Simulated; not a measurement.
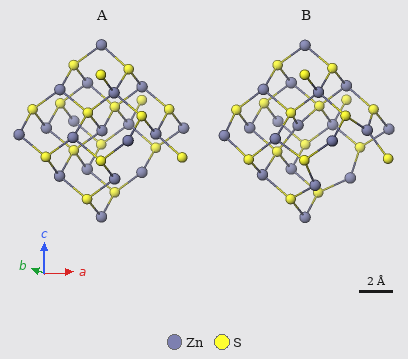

Two geometries of a defect cell of composition Zn₃₁S₃₁, drawn at one scale. One is the start of a relaxation, the other its converged end. Style: ball-and-stick. Shown: the atoms within 5.8 Å of the atom that moves most (axes of the cell of the calculation (origin shifted)), slightly off an axis.

Computed with an electronic-structure code, DFT, PBEsol, PAW, plane waves. Settings: plane-wave cutoff 420 eV; k-point mesh 1 × 1 × 1; mesh shifted by (0.25, 0.25, 0.25); no spin polarisation; atoms relaxed in a fixed cell; force threshold 0.03 eV/Å; at most 80 steps.

Question: Which of the two is the end point?

Answer: Structure B is the relaxed one. The atom that moves furthest is a Zn atom (0.62 Å roughly along [−1 1 1]). Largest moves by element: Zn 0.62 Å, S 0.22 Å. The cell doesn't change. Near-neighbour distances that change, for instance: S–Zn 2.368 → 2.238 Å, S–Zn 2.350 → 2.241 Å, S–Zn 2.287 → 2.197 Å, S–Zn 2.318 → 2.238 Å. Bond angles that change, for instance: Zn–S–Zn 111.4° → 94.1°, S–Zn–S 109.6° → 125.1°, Zn–S–Zn 108.8° → 94.1°. The energy falls by 2.512 eV per cell of the calculation in 5 geometry steps. The largest force component goes from 1.3 to 0.026 eV/Å.

The PBEsol relaxation behind this (62 atoms in its input) took 4.2 s (wall time) on one NVIDIA GB200 GPU, with 8 threads of Arm Neoverse V2. Command: `dft run in.yaml --threads 8 --pin off --max-ram 118750MiB --runs-dir r --events-out ev --progress --plain --backend cuda --devices 0, --max-vram 170GiB`. The host was shared, and the program was a development build.
